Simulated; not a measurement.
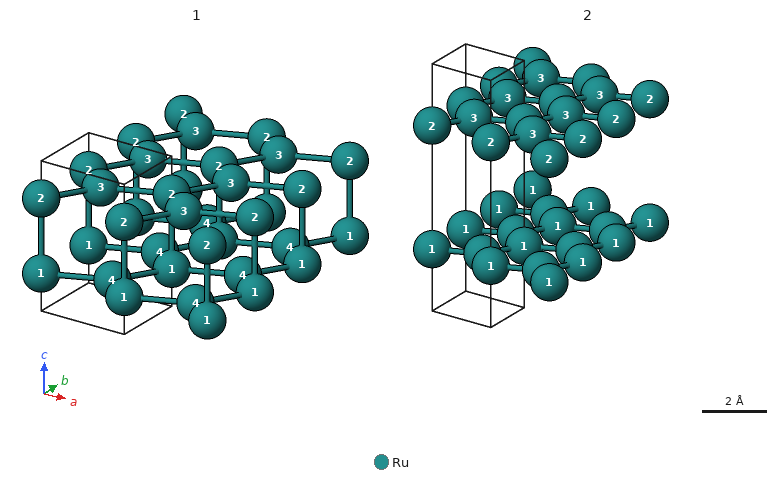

Two geometries of a crystal of Ru (built on the graphite_194 type) (coarse preliminary run), drawn at one scale. One is the start of a relaxation, the other its converged end. Style: ball-and-stick. Shown: the cell of the calculation, repeated 2 × 3 × 1 with one cell outlined, slightly off an axis.

Computed with an electronic-structure code, DFT PBE, scalar-relativistic, plane waves, PAW. Set-up: plane-wave cutoff 420 eV; k-point mesh 6 × 6 × 2; occupations gaussian; smearing width 0.1 eV; no spin polarisation; cell and atoms relaxed; force threshold 0.04 eV/Å; at most 70 steps.

### Which of the two is the end point?

Structure 1 is the relaxed one. Case: graphite type (P6_3/mmc, No. 194). The atoms keep their places relative to the cell (all moves are under 0.005 Å). The volume changes by +22.1 %, with a = b 2.915 → 4.134 Å (+41.8 %), c 7.940 → 4.820 Å (−39.3 %). Among the contacts that change: Ru1–Ru2 3.970 → 2.410 Å, Ru1–Ru1 2.915 → 4.134 Å, Ru1–Ru4 1.683 → 2.387 Å. New near contacts form: Ru1–Ru2 (3.97 → 2.41 Å). The space group stays P6_3/mmc (No. 194). Over 18 accepted moves (20 points after the start) the energy falls by 15757 meV per atom. All forces vanish by symmetry, so only the cell relaxes. The pressure goes from 477.76 to 0.15 GPa. The SCF was repeated twice at an unchanged geometry on a basis and grid sized afresh for the cell, which shifted the energy by 500 meV per atom at most.

Limits of the set-up: the k-point mesh may be coarse for a cell with partly filled bands.

The PBE cell relaxation behind this (4 atoms in its input) needed 18 s of wall time on one thread (processor not recorded). The program was a development build.
